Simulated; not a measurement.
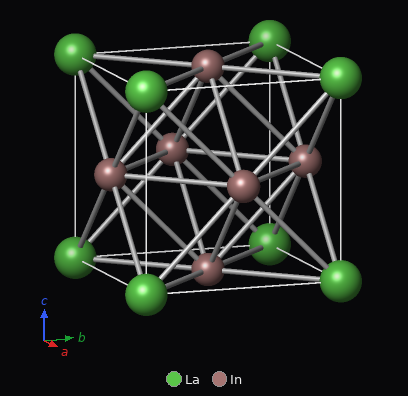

An orthographic ball-and-stick view of the structure, slightly off an axis. The parallelepiped is the conventional unit cell. Cell: a = 4.80 Å, b = 4.80 Å, c = 4.80 Å, α = 90.00°, β = 90.00°, γ = 90.00°.

The cell started as a structure type filled with these elements by a generator (whether the compound takes this form wasn't checked). Earlier steps of the study, as a rule a relaxation of our own, may have changed the cell and positions, so they can lie some per cent off the listed ones. The program was used for an electronic-structure calculation on it.

Describe the arrangement of the atoms.

Answer. Formula: LaIn$_{3}$. The symmetry is that of Pm-3m (No. 221), on a primitive cubic lattice. It belongs to the family called Cu₃Au (L1₂) type. Atoms per cell: 4 (1 La, 3 In). The La atoms are each bonded to twelve In in a cuboctahedral arrangement at about 3.4 Å. Each In atom has eight In and four La in a cuboctahedral arrangement (about 3.4 Å to In, 3.4 Å to La) around it. The bonds build a three-dimensional framework.

Level of theory and settings: DFT PBE, scalar-relativistic, plane waves, PAW, a 420 eV plane-wave basis, an 8×8×8 sampling of the Brillouin zone, Gaussian smearing of 0.05 eV, no spin polarisation.

Predict the gap.

Answer. No gap: in this calculation bands cross the Fermi level.

How charged are the atoms, by the Bader scheme?

Answer. La +1.12 e; In -0.37 e.

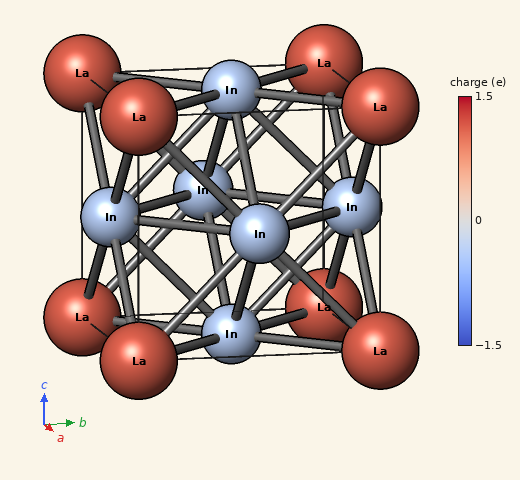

The atoms coloured by those charges. The run's cell of 4 atoms is drawn.

Do the forces and the stress vanish for this geometry?

Answer. Yes. All forces vanish to within 0.01 eV/Å. The pressure is 0.0 GPa, close to zero.

The PBE single point behind this (4 atoms in its input) needed 27 s of wall time on 2 threads of Arm Neoverse V1, with a peak memory of 0.54 GiB. Launch command: `dft run input.yaml --threads 2 --pin off --max-ram 2662MiB --backend cpu --events-out ev --progress --plain --runs-dir out`. The host was shared, so the time is rough. The program was a development build.
